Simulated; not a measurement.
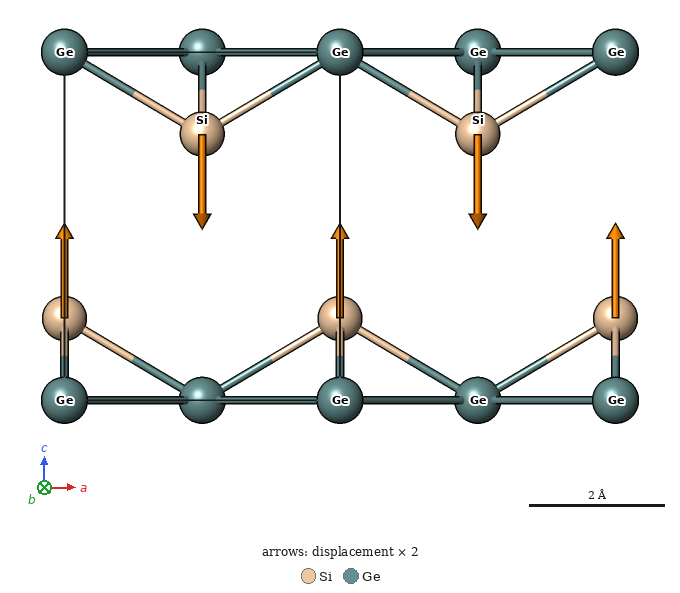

A relaxation of a crystal of SiGe (built on the litharge_129 type) (coarse preliminary run). The starting structure is drawn; orange arrows show the displacements (the part carried along by the change of the cell is left out), 2 times their true length.

The picture is a ball-and-stick view of the cell of the calculation, repeated 2 × 1 × 1 with one cell outlined, seen along the b axis.

Case: litharge type (P4/nmm, No. 129).

Method: DFT PBE, scalar-relativistic, plane waves, PAW.

The input:
```yaml
crystal:
  lattice:
    - [4.098658265, 0.0, 0.0]
    - [0.0, 4.098658265, 0.0]
    - [0.0, 0.0, 5.1790111229]
  atoms:
    - { symbol: Si, position: [0.0, 0.5, 0.2351] }
    - { symbol: Si, position: [0.5, 0.0, 0.7649] }
    - { symbol: Ge, position: [0.0, 0.0, 0.0] }
    - { symbol: Ge, position: [0.5, 0.5, 0.0] }
basis:
  ecutwfc: 420
kpoints:
  mp_grid: { grid: [4, 4, 4] }
hamiltonian:
  xc: pbe
scf:
  occupations: { method: gaussian, width: 0.1 }
  lower_state_search: "off"
output:
  forces: true
  stress: true
  eigenvalues: true
relax:
  adjacent_minimum: "off"
  f_tol: 0.04
  max_steps: 70
  cell: { stress_tol: 0.4 }
```

**Atoms of which element are displaced furthest, and by how much?**

Silicon: up to 0.72 Å, against 0.00 Å for germanium.

**What did the optimiser do to the structure, and how much energy did it gain?**

Over 6 accepted moves (7 points after the start) the energy falls by 348 meV per atom. Largest force component: 2.7 eV/Å at the start, 0.016 eV/Å at the end. The pressure goes from 12.37 to 0.12 GPa. The SCF was repeated once at an unchanged geometry on a basis and grid sized afresh for the cell, which shifted the energy by 0.4 meV per atom at most. The largest moves relative to the cell, 0.72 Å, are those of Si1 and Si2. Si1 goes along +c. Ge stays in place. Cell: a = b 4.099 → 3.977 Å (−3.0 %), c 5.179 → 4.606 Å (−11.1 %). Volume −16.2 %. Some distances before and after: Si1–Si2 3.991 → 2.987 Å, Si1–Ge3 2.384 → 2.682 Å, Ge3–Ge4 2.898 → 2.812 Å. Bond angles that change, for instance: Ge3–Si1–Ge3 118.6° → 95.7°, Ge3–Si1–Ge4 74.9° → 63.2°. The space group stays P4/nmm (No. 129). The run took of the order of 20 core-seconds on a shared host.

Limits of the set-up: the k-point mesh is coarse for a cell with partly filled bands.
